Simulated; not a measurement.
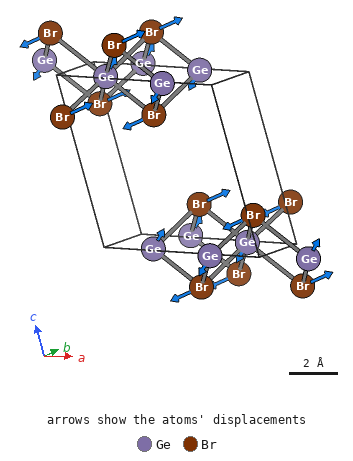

Phonons of crystalline GeBr2 (a generated structure), space group P2₁/m (No. 11), at the zone centre. The optical levels lie at 13, 41, 48, 49, 56, 57, 77, 92, 94, 97, 113, 120, 131, 184, 195 cm⁻¹. One mode is drawn. Displacements are drawn as blue arrows; their common scale and sign are arbitrary. A ball-and-stick model of the cell of the calculation, seen from a free direction.

Method: DFT PBE, scalar-relativistic, plane waves, PAW. (plane-wave cutoff 420 eV; k-point mesh 4 × 8 × 4; occupations fixed; no spin polarisation)

Frequencies are those without the non-analytic (LO–TO) term.

**To which level does it belong?**

The level at 49 cm⁻¹. This is the A_g mode, optical level 4 of 15, counted from below, Raman-active by symmetry. Atoms of one kind move against one another, with no net shift of any sublattice; it mainly bends the Br–Ge bonds; the kinetic energy is shared as Br 88 %, Ge 12 %.

Limits of the set-up: layers or molecules are held without a dispersion correction, so any spacing between them is unreliable.

A run of the PBE phonon calculation behind this needed 5.8 min on 4 threads of Arm Neoverse V2, with a peak memory of 2.4 GiB. Launch command: `dft run input.yaml --threads 4 --pin off --max-ram 8192MiB --backend cpu --events-out ev --progress --plain --runs-dir out`. The host was shared, and the program was a development build.
